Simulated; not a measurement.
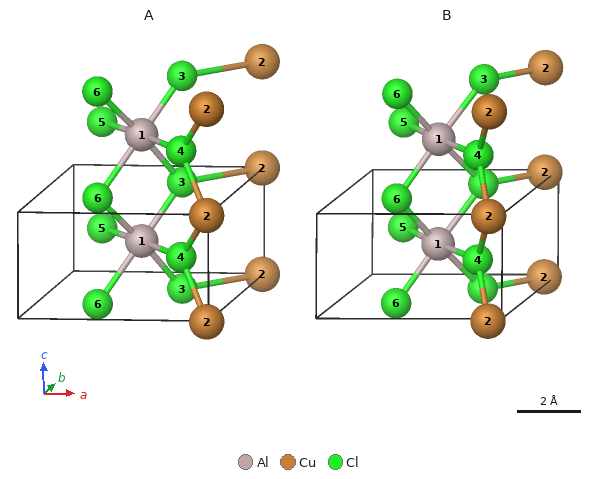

Two geometries of a crystal of AlCuCl₄ (built on the AlSbO4-65 type type), drawn at one scale. One is the start of a relaxation, the other its converged end. The picture is a ball-and-stick view of the cell of the calculation, repeated 1 × 1 × 2 with one cell outlined, seen slightly off an axis.

Computed with an electronic-structure code, DFT, PBEsol, plane waves, PAW. (plane-wave cutoff 420 eV; k-point mesh 4 × 4 × 6; occupations fermi dirac; smearing width 0.05 eV; no spin polarisation; cell and atoms relaxed; force threshold 0.01 eV/Å; at most 120 steps)

Question: Which of the two is the end point?

Answer: Structure B is the relaxed one. Case: shaken. The atom that moves furthest relative to the cell is Cu2 (0.46 Å along [−1 −1 0]). Largest moves by element: Cu 0.46 Å, Cl 0.18 Å, Al 0.05 Å. The volume changes by −3.6 %, with a 6.111 → 5.954 Å (−2.6 %), b 6.012 → 6.023 Å (+0.2 %), c 3.507 → 3.474 Å (−0.9 %), α 90.2° → 92.3°, β 88.8° → 87.6°, γ 80.4° → 79.9°. Some distances before and after: Cu2–Cl3 3.018 → 2.358 Å, Cu2–Cl4 2.383 → 2.563 Å, Cu2–Cl5 2.401 → 2.556 Å, Al1–Cl6 2.479 → 2.327 Å. Bond angles that change, for instance: Cl4–Cu2–Cl5 175.4° → 146.9°, Cl4–Cu2–Cl5 175.4° → 150.6°, Al1–Cl5–Cu2 134.4° → 126.6°. The space group stays P1 (No. 1). After 13 accepted moves (15 points after the start) the energy has fallen by 0.111 eV per cell of the calculation. The largest force component goes from 0.96 to 0.0065 eV/Å. Pressure: −0.97 GPa at the start and 0.02 GPa at the end. The line search rejected the trial step at point 12 of the run, counted from 0. The SCF was repeated once at an unchanged geometry on a basis and grid sized afresh for the cell, which shifted the energy by 0.7 meV per cell of the calculation at most. Cost: 2.7 min on 2 threads of Arm Neoverse V1, with other jobs on the host, peak memory 0.46 GiB.
